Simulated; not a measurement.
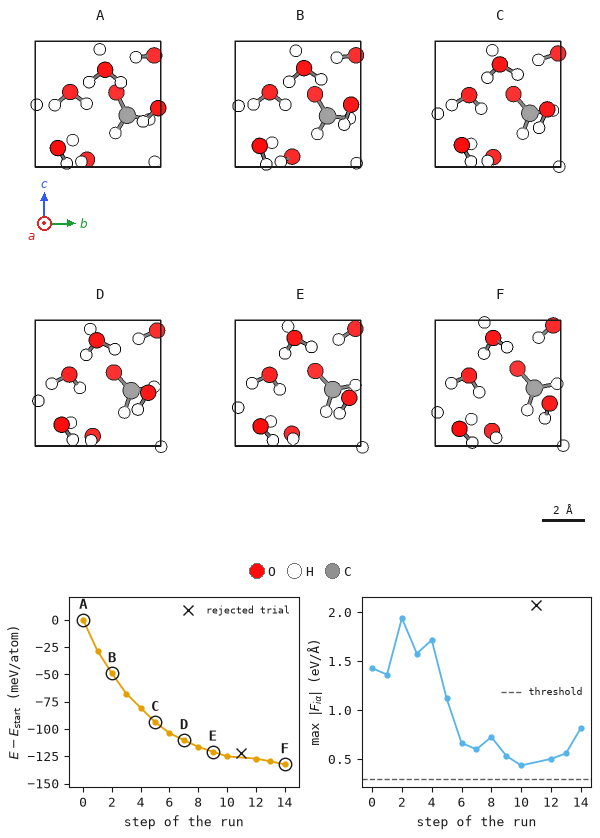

Frames of a relaxation of an amorphous cell of composition H14CO7, marked on the history of the run. The picture is a ball-and-stick view of the cell of the calculation, seen along the a axis.

The cell holds 6 H2O + 1 H2CO. The run prepares the start of a later molecular dynamics calculation, from a guessed geometry.

All numbers below come from DFT PBE, scalar-relativistic, plane waves, PAW. Settings: plane-wave cutoff 420 eV; k-point mesh 1 × 1 × 1; occupations fermi dirac; smearing width 0.05 eV; no spin polarisation; atoms relaxed in a fixed cell; force threshold 0.3 eV/Å; at most 15 steps.

### What happens along the run?

The relaxation stopped without meeting its thresholds, so the last structure isn't shown to be converged. It used up its limit of 15 steps. The largest move is that of an H atom, 1.50 Å along [−1 0 −2]. By element the largest moves are H 1.50 Å, O 0.93 Å, C 0.49 Å. The cell doesn't change. Among the contacts that change: H–O 0.969 → 1.016 Å, H–O 0.969 → 0.993 Å, C–O 1.220 → 1.231 Å, C–H 1.104 → 1.114 Å. Bond angles that change, for instance: H–O–H 104.0° → 100.3°, H–C–H 115.7° → 118.5°, O–C–H 122.2° → 119.8°. The energy falls by 132 meV per atom in 13 accepted moves (14 points after the start). The largest force component goes from 1.4 to 0.82 eV/Å. The line search rejected the trial step at point 11 of the run, counted from 0. Cost: 23 s on 1 thread of Intel(R) Xeon(R) Platinum 8259CL CPU @ 2.50GHz (Skylake/Cascade Lake) (shared host), peak memory 0.4 GiB. From step 0 to 2: an O atom moves most (0.38 Å), energy −49.0 meV per atom. From step 2 to 5: H atoms move most (0.45 Å), energy −44.7 meV per atom. From step 5 to 7: an H atom moves most (0.40 Å), energy −16.6 meV per atom. From step 7 to 9: H atoms move most (0.32 Å), energy −10.5 meV per atom. From step 9 to 14: an H atom moves most (0.54 Å), energy −11.6 meV per atom.

```json
{"step": "0", "E − E(0), meV/atom": "0.00", "largest force component, eV/Å": "1.4294", "note": ""}
{"step": "1", "E − E(0), meV/atom": "-28.48", "largest force component, eV/Å": "1.3641", "note": ""}
{"step": "2", "E − E(0), meV/atom": "-48.97", "largest force component, eV/Å": "1.9406", "note": ""}
{"step": "3", "E − E(0), meV/atom": "-67.60", "largest force component, eV/Å": "1.5787", "note": ""}
{"step": "4", "E − E(0), meV/atom": "-80.57", "largest force component, eV/Å": "1.7169", "note": ""}
{"step": "5", "E − E(0), meV/atom": "-93.66", "largest force component, eV/Å": "1.1203", "note": ""}
{"step": "6", "E − E(0), meV/atom": "-103.71", "largest force component, eV/Å": "0.6661", "note": ""}
{"step": "7", "E − E(0), meV/atom": "-110.28", "largest force component, eV/Å": "0.6010", "note": ""}
{"step": "8", "E − E(0), meV/atom": "-116.30", "largest force component, eV/Å": "0.7269", "note": ""}
{"step": "9", "E − E(0), meV/atom": "-120.79", "largest force component, eV/Å": "0.5345", "note": ""}
{"step": "10", "E − E(0), meV/atom": "-125.04", "largest force component, eV/Å": "0.4363", "note": ""}
{"step": "11", "E − E(0), meV/atom": "-122.26", "largest force component, eV/Å": "2.0700", "note": "rejected"}
{"step": "12", "E − E(0), meV/atom": "-127.14", "largest force component, eV/Å": "0.5038", "note": ""}
{"step": "13", "E − E(0), meV/atom": "-129.53", "largest force component, eV/Å": "0.5592", "note": ""}
{"step": "14", "E − E(0), meV/atom": "-132.40", "largest force component, eV/Å": "0.8177", "note": ""}
```

Limits of the set-up: the program's low-accuracy preset was used; the periodic images lie only 6.0 Å apart, so the values are limited by the cell's size.
